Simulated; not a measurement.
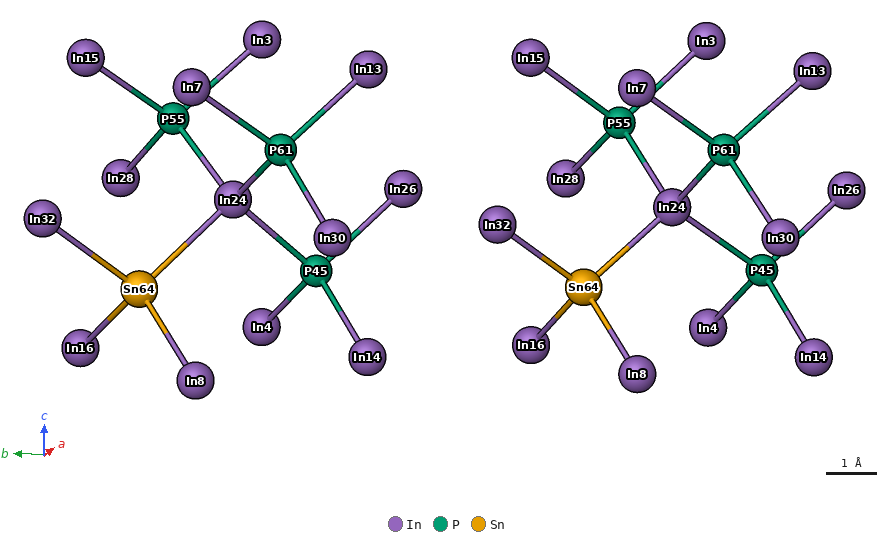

Two geometries of a defect cell of composition In32P31Sn (cell charge +1), drawn at one scale. One is the start of a relaxation, the other its converged end. Style: ball-and-stick. Shown: the atoms within 4.2 Å of the atom that moves most (axes of the cell of the calculation (origin shifted)), from a free direction.

These are results of DFT, PBEsol, PAW, plane waves, not measurements. Settings: plane-wave cutoff 420 eV; k-point mesh 1 × 1 × 1; mesh shifted by (0.25, 0.25, 0.25); collinear spin; atoms relaxed in a fixed cell; force threshold 0.03 eV/Å; at most 80 steps.

> Which geometry has the lower energy?

The left one is the relaxed one. Over 3 geometry steps the energy falls by 1.140 eV per cell of the calculation. The largest force component goes from 1.4 to 0.015 eV/Å. The atom that moves furthest is In24 (0.23 Å along [3 −2 3]). By element the largest moves are In 0.23 Å, P 0.11 Å, Sn 0.05 Å. The cell stays as it was. Among the contacts that change: In32–Sn64 2.531 → 2.781 Å, In24–Sn64 2.549 → 2.782 Å, In16–Sn64 2.585 → 2.781 Å, In8–Sn64 2.538 → 2.698 Å. Among the angles between lasting bonds that change: P45–In24–Sn64 110.1° → 104.0°, P61–In24–Sn64 109.4° → 103.9°, In3–P55–In24 109.8° → 104.5°. Cost: 5.4 s on 1 × NVIDIA GB200 with 8 threads of Arm Neoverse-V2, peak memory 2.2 GiB.

Limits of the set-up: the cell is charged, on a uniform background, and energies carry no finite-size correction.
